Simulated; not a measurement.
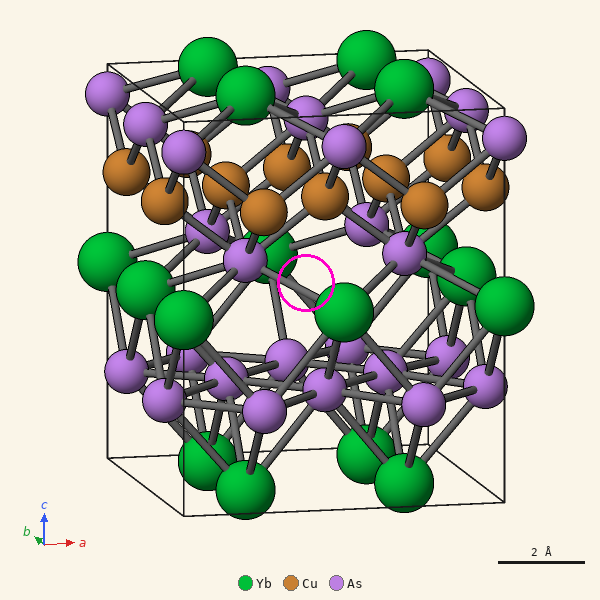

A ball-and-stick picture of a crystal structure, seen slightly off an axis. The supercell is outlined; an atom on or near a face, edge or corner is repeated at each equivalent position. The host is YbCuAs$_{2}$, in a cell of 32 sites, and the cell is neutral. A ring marks the defect's site.

Question: Where does the cell differ from the host, and how?

Answer: An ytterbium vacancy. Around the empty site lie eight As and four Cu at about 2.9 to 3.1 Å.

The atoms were relaxed in the host's cell with DFT PBEsol, scalar-relativistic, plane waves, PAW.

Timing: the PBEsol relaxation behind this (31 atoms in its input) took 1.8 min (wall time) on 8 threads of Arm Neoverse V2, with a peak memory of 3 GiB. The machine was shared with other jobs. The program was a development build.
